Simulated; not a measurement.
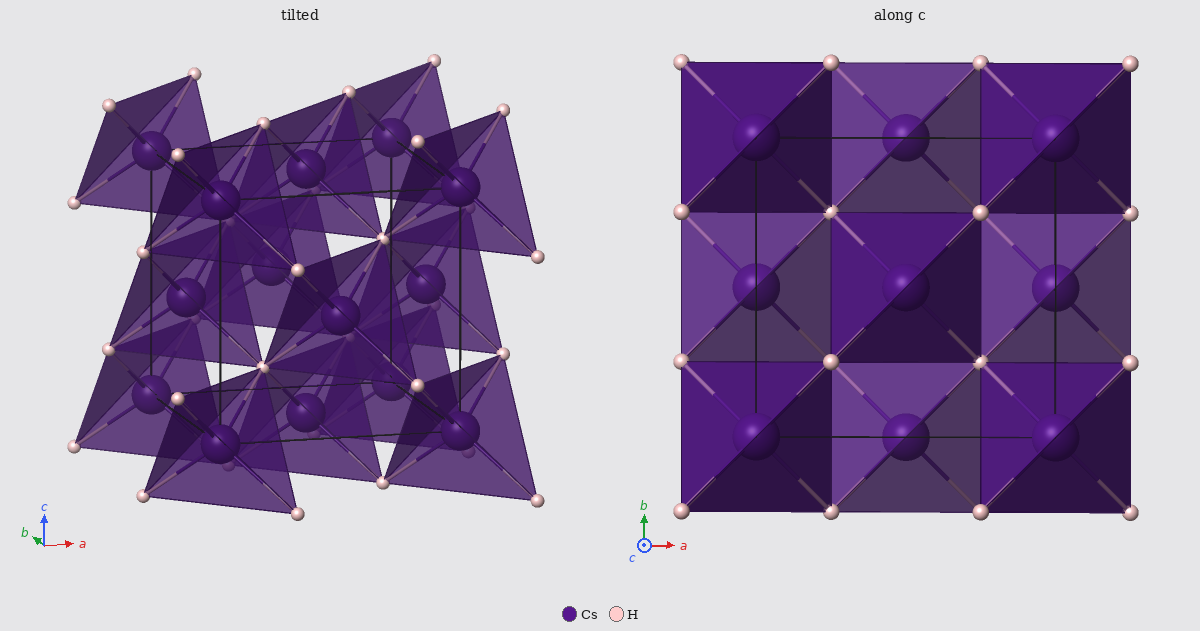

Polyhedral representation of a periodic structure, projected slightly off an axis and along the c axis. The lines enclose the drawn cell (a repeat of the simulation cell); boundary atoms appear with their images. A few atoms beyond the faces are included.

CsH, a = 6.979 Å, b = 6.979 Å, c = 6.979 Å, α = 90.19°, β = 90.19°, γ = 90.19°. Strictly the space group is R3m (No. 160, within 0.01 Å). It is a distorted form of a face-centred cubic structure, space group F-43m (No. 216) within 0.25 Å: zinc blende (sphalerite type). The initial geometry was a structure type filled with these elements by a generator (whether the compound takes this form wasn't checked). The cell was then strained or its atoms displaced on purpose. It was the input of a calculation with the program.

This one geometry was computed with an electronic-structure code (DFT, plane waves, PAW) at three levels of theory: HSE06, PBE and r2SCAN. It was relaxed with r2SCAN and then strained.

> How does the band gap change with the level of theory?

PBE: a gap of 2.87 eV, indirect; r2SCAN: a gap of 3.14 eV, indirect; HSE06: a gap of 3.78 eV, indirect.

> Collect the results in a table.

| level | cutoff (eV) | k-mesh of the run's cell | gap (eV) | pressure (GPa) |
| --- | --- | --- | --- | --- |
| HSE06 | 420 | 4×4×4 | 3.78 | 0.0 |
| PBE | 420 | 6×6×6 | 2.87 | 0.1 |
| r2SCAN | 500 | 6×6×6 | 3.14 | 0.0 |

Gaps are taken on the k-mesh or band path of each run.

Wall-clock times with 2 atoms in the input: PBE single point, 1.6 s; r2SCAN single point, 3.8 s; HSE06 single point, 42 s. They ran on 2 threads of Intel Xeon Platinum 8375C (Ice Lake). Launch command: `dft run input.yaml --threads 2 --pin off --max-ram 2211MiB --backend cpu --events-out ev --progress --plain --runs-dir out`. The times give a sense of scale, and aren't a controlled comparison. The hosts were shared with other jobs. The program was a development build.
